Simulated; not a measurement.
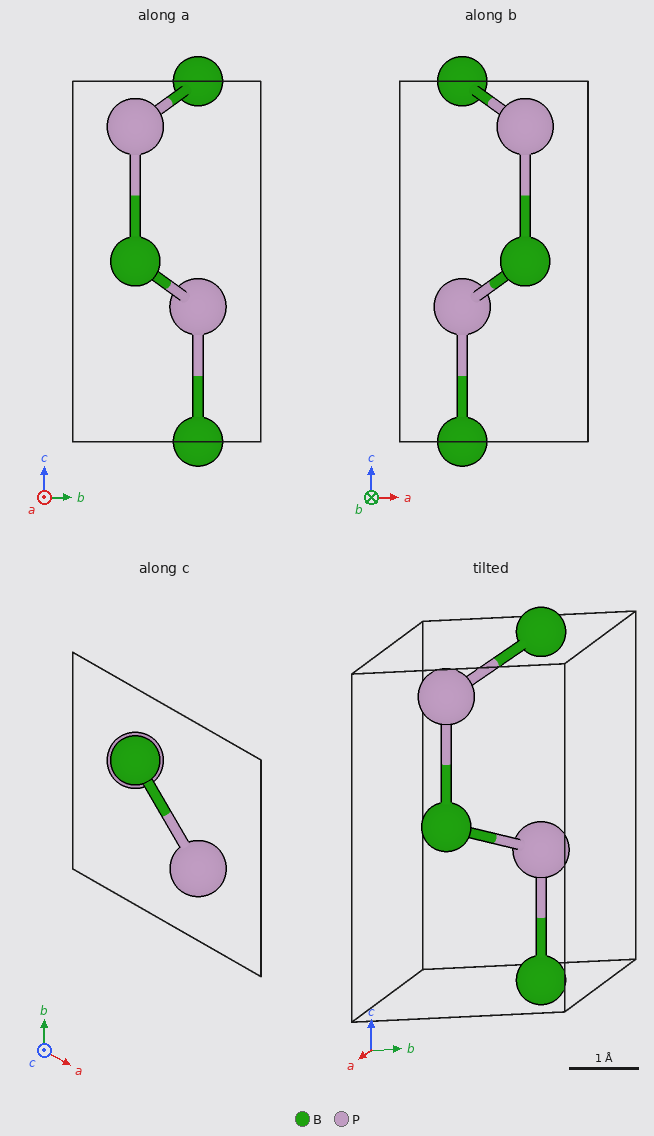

We look at a ball-and-stick model of the crystal along the a axis, along the b axis, along the c axis and slightly off an axis. The parallelepiped is the unit cell.

Lattice parameters: a = 3.1908 Å, b = 3.1839 Å, c = 5.2954 Å, α = 90.000°, β = 90.000°, γ = 119.785°.

### Express the structure as a CIF in P1 with every atom of the cell.

```cif
data_structure
_symmetry_space_group_name_H-M 'P 1'
_symmetry_Int_Tables_number 1
_cell_length_a 3.1908
_cell_length_b 3.1839
_cell_length_c 5.2954
_cell_angle_alpha 90.000
_cell_angle_beta 90.000
_cell_angle_gamma 119.785
_cell_volume 46.69
loop_
_atom_site_label
_atom_site_type_symbol
_atom_site_fract_x
_atom_site_fract_y
_atom_site_fract_z
_atom_site_occupancy
B1 B 0.3328 0.6661 0.0004 1
B2 B 0.6667 0.3328 0.5004 1
P1 P 0.3328 0.6661 0.3746 1
P2 P 0.6666 0.3328 0.8746 1
```

The model was built from a structure type filled with these elements by a generator (whether the compound takes this form wasn't checked). The cell was then strained or its atoms displaced on purpose. It was the input of a calculation with the program.

Timing: the r2SCAN single point behind this (4 atoms in its input) took 31 s (wall time) on 2 threads (processor not recorded). The command was `dft run input.yaml --threads 2 --pin off --max-ram 2211MiB --backend cpu --events-out ev --progress --plain --runs-dir out`. The program was a development build.
